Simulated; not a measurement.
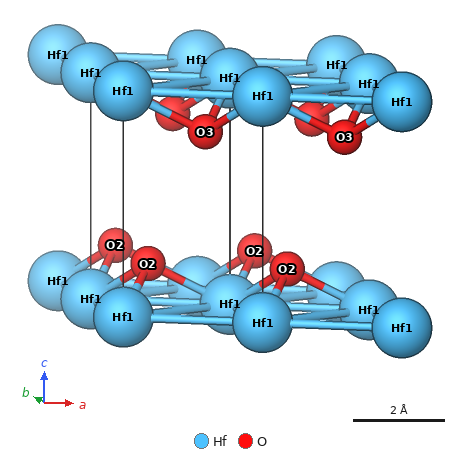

This is solid HfO2 (built on the CdI2 type). A ball-and-stick model of the cell of the calculation, repeated 2 × 2 × 1 with one cell outlined, seen slightly off an axis.

These are results of DFT PBEsol, scalar-relativistic, plane waves, PAW, not measurements. Set-up: plane-wave cutoff 420 eV; k-point mesh 12 × 12 × 6; occupations gaussian; smearing width 0.05 eV; no spin polarisation.

Change: The volume is changed by −2.8 %. The cell's shape and the atoms are relaxed at that volume.

Input file:
```yaml
crystal:
  lattice:
    - [3.1953534115, 0.0, 0.0]
    - [-1.5976767057, 2.7672572284, 0.0]
    - [0.0, 0.0, 4.9746403735]
  atoms:
    - { symbol: Hf, position: [0.0, 0.0, 0.0] }
    - { symbol: O, position: [0.3333333333, 0.6666666667, 0.1927210729] }
    - { symbol: O, position: [0.6666666667, 0.3333333333, 0.8072789271] }
basis:
  ecutwfc: 420
  ecutrho_ratio: 4
kpoints:
  mp_grid: { grid: [12, 12, 6] }
hamiltonian:
  xc: pbesol
scf:
  occupations: { method: gaussian, width: 0.05 }
output:
  forces: true
  stress: true
  eigenvalues: true
relax:
  f_tol: 0.01
  max_steps: 40
  cell: { stress_tol: 0.1, fix: [volume] }
```

**Predict the response.**

Cell: a = b 3.220 → 3.216 Å (−0.1 %), c 5.042 → 4.910 Å (−2.6 %). Volume −2.8 %. The largest moves relative to the cell, 0.026 Å, are those of O2 and O3. O3 goes along −c. Hf stays in place. The space group stays P-3m1 (No. 164). The energy changes by less than 1 meV per atom. The pressure goes from 0.0 to 0.4 GPa. The gap on the k-mesh: 4.70 eV before, 4.65 eV after.

The changed structure in the same view:

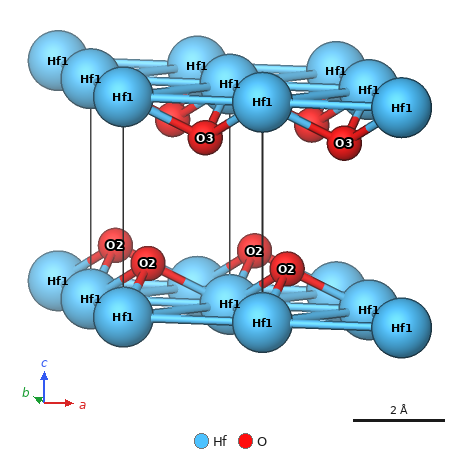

Wall-clock times with 3 atoms in the input: PBEsol fixed-volume relaxation, 10 s; PBEsol cell relaxation, 35 s. They ran on 4 threads (processor not recorded). The times give a sense of scale, and aren't a controlled comparison. The program was a development build.
